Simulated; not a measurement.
# Geometry relaxation of Ta₂O₅ (part 2 of 2)

Ta₂O₅ (7 atoms in the cell); DFT PBE, scalar-relativistic, plane waves, PAW, no spin polarisation; cutoff 420 eV, 6×6×8 k-mesh, fixed occupations. The structure was made by a generator, so it may or may not be a known phase.

Geometry of the input (Å; fractional positions):
```
6.6194  0.0000  0.0000
-3.3097  5.7326  0.0000
0.0000  0.0000  3.9013
Ta 0.3333  0.6667  0.5000
Ta 0.6667  0.3333  0.5000
O  0.3333  0.6667  0.0000
O  0.0000  0.5000  0.5000
O  0.5000  0.5000  0.5000
O  0.5000  -0.0000  0.5000
O  0.6667  0.3333  0.0000
```

```
basis re-selected at this cell: Δ(F+E_penalty+E_count) = +6.228e-5 eV, ΔP = -0.001 GPa vs the last step (what re-selecting the basis moved, of the pressure what is left beyond the Pulay correction that the steps carried, after the strain that the cell walked since its last selection, with what the two solves' SCF thresholds leave and, on support functions, any second-order correction that the steps lacked; it is no measure of the basis error at this ecutwfc). This SCF's stress stands 2.19e-3 GPa from its target on what of the cell is left free (relax.cell.stress_tol is 1.00e-2 GPa) and its largest allowed force component is 9.25e-18 eV/Å (relax.f_tol is 1.00e-3 eV/Å): within both
WARN: The output density's exchange-correlation potential varies sharply where the density is thin. Do not read a vacuum level from v_tot or v_xc, or from such a field of the output density. On a cell that repeats whose density bears no net charge and no dipole along the vacuum's axis use v_es (v_loc + v_h of the components); under efield.dipole_correction with no amplitude use v_es + v_field, which holds any external_charges[].barrier, or the levels of the report's work_function block, which leave it out; under a non-zero efield.amplitude the vacuum is tilted and has no level; on a cell that repeats and bears such a dipole with no correction it is tilted too, and efield.dipole_correction with no amplitude gives each side of its ramp a level where efield: is served; in a cell that repeats whose density bears a net charge (total_charge, or a fill off its count) it is curved and has none; of a slab under crystal.periodic whose density bears no net charge use v_es, which has a level on each side, short of where the two are joined; of another it falls or rises all the way out and has none; of a slab beside external_charges read slab_vacuum_level instead, which it has where they leave it neutral. The grid or the basis barely resolves most such structure, and the values can differ between equally converged runs; as a rule a tighter scf.convergence.dr2_threshold does not remove it. Where the density itself ripples (under the LDA too) a higher basis.ecutwfc lessens it. The files hold the spikes' plane waves up to the density's cutoff. Files: v_tot_of_output_density and the like, and their columns of v_z.tsv (output.write_potential); v_xc_of_output_density and the like, and their columns of v_comp_z.tsv (output.write_potential_components). Measured: with its Gaussian average of σ = 0.25 Å subtracted twice, the exchange-correlation potential is over 0.1 eV at 843 of the grid points where the equally averaged density (valence and model cores) is under 1e-3 e/Å³, and 2.38 eV at the most among them, at an averaged density of 1.4e-4 e/Å³. The input density's (outcome.potential() and, of a run that writes arrays, v_tot and v_xc) is over 0.1 eV, so measured, at 843 points of its own thin density, 2.38 eV at the most. See output.write_potential in the manual, Limitations
SCF converged after 10 iterations
Free energy (F): -22708.733847 eV
Harris-Foulkes:  -22708.733847 eV  (|F-HF|=7.28e-12)
Internal energy: -22708.733847 eV  (E = F + TS)
E sigma→0 (E₀):  -22708.733847 eV
Fermi energy:    2.520526 eV
--- Per-component energies (eV) ---
  E_band       = -792.539714
  E_kinetic    = 1596.632825
  E_local      = -6633.580280  (includes V_loc(G=0)·N_el)
  E_nonlocal   = 269.840110
  E_hartree    = 2626.049681
  E_xc         = -800.665895
  E_vxc        = -871.469668  (∫ρ·V_xc dr)
  E_paw        = -17584.966993  (= ΣΔE_a)
  E_vpaw       = -406.074498  (= ΣTr[D̂ρ^β])
  E_aug_tail   = 0.012435  (compensation charges beyond the density's cutoff)
  E_ewald      = -2182.055730
  E_smearing   = -0.000000  (= −TS)
  E_closure    = 0.000000  (closes the sum)
  Σ components = -22708.733847   (vs F -22708.733847, Δ=0.00e0)
--- Forces (eV/Å), atoms counted from 1 ---
  atom   1  Ta     0.00000000     0.00000000     0.00000000
  atom   2  Ta     0.00000000    -0.00000000     0.00000000
  atom   3  O     -0.00000000     0.00000000     0.00000000
  atom   4  O      0.00000000     0.00000000     0.00000000
  atom   5  O     -0.00000000     0.00000000     0.00000000
  atom   6  O      0.00000000     0.00000000     0.00000000
  atom   7  O      0.00000000    -0.00000000     0.00000000
  max |Σ_I F_I| component: 4.05e-18 eV/Å
--- Stress (GPa, compression-positive) ---
        0.002195      -0.000000       0.000000
        0.000000       0.002195       0.000000
        0.000000       0.000000       0.001583
  P = ⅓ Tr σ = 0.0020 GPa (0.020 kbar)
--- Band table (eV; the first three rows and the last of 35) ---
  k-point 0: bands = ["-65.1024", "-65.1013", "-31.8616", "-31.8616", "-31.7514", "-31.7514", "-31.5143", "-31.5046", "-15.2154", "-14.3008", "-14.2596", "-14.2596", "-14.2366", "-3.0481", "-2.4126", "-2.4126", "-0.2938", "-0.2938", "0.0189", "0.0189", "0.2693", "0.7522", "1.2541", "1.2541", "1.3721", "1.8757", "1.8757", "2.0308", "5.0130", "5.0130", "6.0920", "6.0920", "6.7509", "7.5015", "7.5015"]
  k-point 1: bands = ["-65.1023", "-65.1012", "-31.8609", "-31.8609", "-31.7508", "-31.7508", "-31.5304", "-31.5206", "-15.1872", "-14.2562", "-14.2562", "-14.1234", "-14.0861", "-3.0456", "-2.4080", "-2.4080", "-0.6706", "-0.6706", "-0.0299", "0.0259", "0.0259", "0.6277", "0.7568", "1.4906", "1.5317", "1.5317", "1.6082", "1.6082", "5.5399", "5.5399", "6.0770", "6.0770", "6.9106", "7.7064", "7.7064"]
  k-point 2: bands = ["-65.1021", "-65.1011", "-31.8592", "-31.8592", "-31.7492", "-31.7492", "-31.5689", "-31.5589", "-15.1385", "-14.2482", "-14.2482", "-13.6697", "-13.6604", "-3.0413", "-2.3967", "-2.3967", "-1.2624", "-1.2624", "-1.1265", "-0.9130", "0.0434", "0.0434", "0.7677", "0.8712", "0.9356", "0.9356", "2.1176", "2.1176", "6.0586", "6.0586", "6.6162", "6.6162", "7.3570", "8.2619", "8.2619"]
  k-point 34: bands = ["-65.1014", "-65.1014", "-31.8614", "-31.8024", "-31.8024", "-31.7423", "-31.6174", "-31.6174", "-14.6848", "-14.6848", "-14.2419", "-12.9156", "-12.9156", "-2.9084", "-2.9084", "-2.4760", "-2.4760", "-1.8750", "-1.8044", "-1.2465", "-1.2465", "-0.7031", "0.1486", "0.1960", "0.1960", "1.9299", "1.9299", "2.4761", "8.0841", "8.1037", "8.1037", "8.1084", "8.5036", "8.5036", "8.6831"]
--- Relaxed structure (2 steps of the walk, 2 accepted, 1 SCFs on fresh bases) ---
  F+E_penalty+E_count = -22708.73384719 eV   max|allowed force component| = 9.252e-18 eV/Å   (the final SCF, on the basis selected at the relaxed cell)
  cell:  # Å, volume = 148.0246 Å³
    - [6.619330588607586, 2.888353639245302e-8, 0.0]
    - [-3.3096653193176695, 5.732508431339802, 0.0]
    - [0.0, 0.0, 3.900993518673424]
  atoms:
    - { symbol: Ta, position: [0.33333333333333337, 0.6666666666666666, 0.49999999999999983] }
    - { symbol: Ta, position: [0.6666666666666666, 0.3333333333333333, 0.49999999999999983] }
    - { symbol: O, position: [0.33333333333333337, 0.6666666666666666, 0.0] }
    - { symbol: O, position: [0.0, 0.5, 0.49999999999999983] }
    - { symbol: O, position: [0.5, 0.5, 0.49999999999999983] }
    - { symbol: O, position: [0.5, 4.1359030627651384e-25, 0.49999999999999983] }
    - { symbol: O, position: [0.6666666666666666, 0.3333333333333333, 0.0] }
```

### Trajectory as extended XYZ (Å, eV, eV/Å), 3 frames, from step=1 to step=3
```
7
Lattice="6.6194 0.0000 0.0000 -3.3097 5.7326 0.0000 0.0000 0.0000 3.9013" Properties=species:S:1:pos:R:3:forces:R:3 step=1 energy=-22708.73387 pressure_GPa=-0.02
Ta    0.0000    3.8217    1.9507    0.0000   0.0000   0.0000
Ta    3.3097    1.9109    1.9507    0.0000   0.0000   0.0000
O     0.0000    3.8217    0.0000    0.0000   0.0000   0.0000
O    -1.6548    2.8663    1.9507    0.0000   0.0000   0.0000
O     1.6548    2.8663    1.9507    0.0000   0.0000   0.0000
O     3.3097    0.0000    1.9507    0.0000   0.0000   0.0000
O     3.3097    1.9109    0.0000    0.0000   0.0000   0.0000
7
Lattice="6.6193 0.0000 0.0000 -3.3097 5.7325 0.0000 0.0000 0.0000 3.9010" Properties=species:S:1:pos:R:3:forces:R:3 step=2 energy=-22708.73391 pressure_GPa=0.00
Ta    0.0000    3.8217    1.9505    0.0000   0.0000   0.0000
Ta    3.3097    1.9108    1.9505    0.0000   0.0000   0.0000
O     0.0000    3.8217    0.0000    0.0000   0.0000   0.0000
O    -1.6548    2.8663    1.9505    0.0000   0.0000   0.0000
O     1.6548    2.8663    1.9505    0.0000   0.0000   0.0000
O     3.3097    0.0000    1.9505    0.0000   0.0000   0.0000
O     3.3097    1.9108    0.0000    0.0000   0.0000   0.0000
7
Lattice="6.6193 0.0000 0.0000 -3.3097 5.7325 0.0000 0.0000 0.0000 3.9010" Properties=species:S:1:pos:R:3:forces:R:3 step=3 energy=-22708.73385 pressure_GPa=0.00
Ta    0.0000    3.8217    1.9505    0.0000   0.0000   0.0000
Ta    3.3097    1.9108    1.9505    0.0000   0.0000   0.0000
O     0.0000    3.8217    0.0000    0.0000   0.0000   0.0000
O    -1.6548    2.8663    1.9505    0.0000   0.0000   0.0000
O     1.6548    2.8663    1.9505    0.0000   0.0000   0.0000
O     3.3097    0.0000    1.9505    0.0000   0.0000   0.0000
O     3.3097    1.9108    0.0000    0.0000   0.0000   0.0000
```

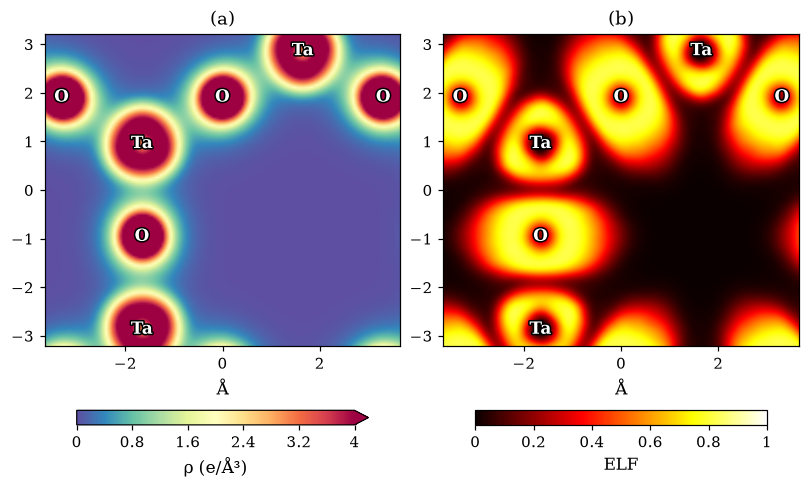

*(a) valence pseudo-density; (b) ELF on the (001) plane of the conventional cell.*

Ta–O (1.91 Å): ρ is about 1.1 e/Å³ halfway; the ELF peaks at about 0.80 in the valence shell of O, 0.6 Å from its nucleus, and drops to about 0.25 between the two atoms. The density dies away to nearly zero in the voids. The strong features right at Ta lie inside the PAW spheres (semicore, d or f shells) and say nothing about bonding. The fields are those of the smooth PAW valence density.

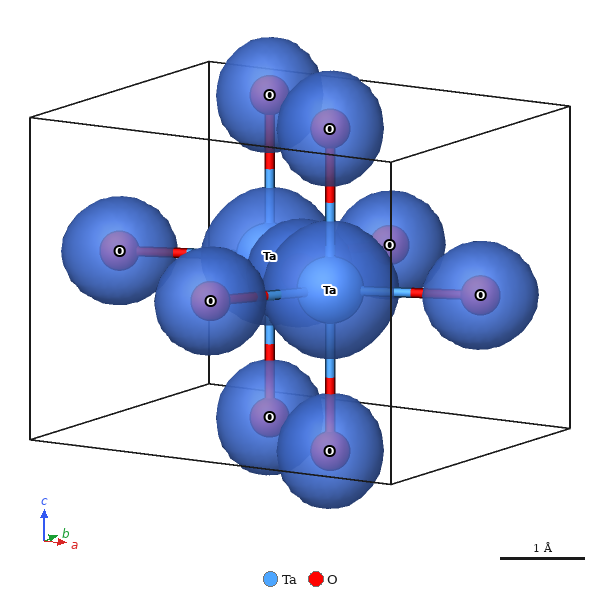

*Isosurface of the valence electron density at 1.5 e/Å³ (blue), seen slightly off an axis. Sticks mark near contacts. The outline is the cell set on symmetry axes.*

At this value the density breaks into separate islands; it holds about 60 % of the electrons treated as valence (semicore included). It is pinched off along the Ta–O (1.91 Å) contacts. On the grid the lowest density along these lines, outside the cores, is 1 e/Å³ (Ta–O, 1.91 Å).

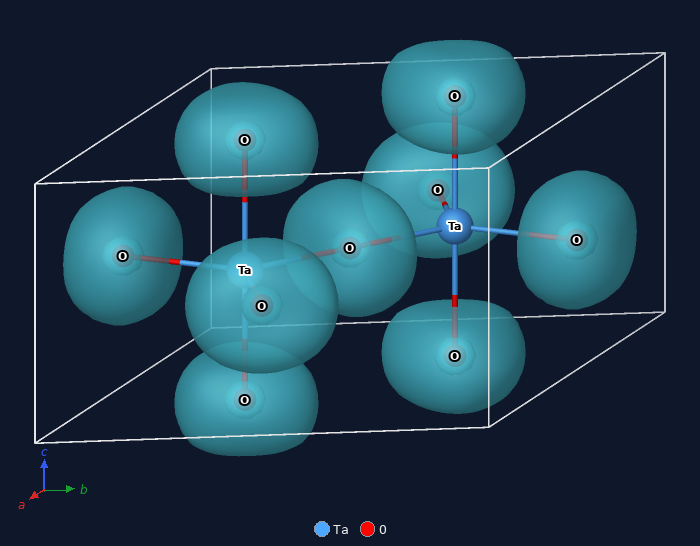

*Isosurface of the electron localisation function at 0.6 (cyan), seen slightly off an axis. Core shells and regions of very low density are left out. Sticks mark near contacts. The outline is the cell set on symmetry axes.*

Along the contacts the grid gives the following. Ta–O (1.91 Å): the ELF peaks at about 0.80 in the valence shell of O, 0.6 Å from its nucleus, and drops to about 0.25 between the two atoms.

The PBE cell relaxation behind this (7 atoms in its input) took 9.6 s on 4 threads of Arm Neoverse V1, with a peak memory of 0.54 GiB. The command was `dft run input.yaml --threads 4 --pin off --max-ram 8192MiB --backend cpu --events-out ev --progress --plain --runs-dir out`. The host was shared, so the time is rough. The program was a development build.
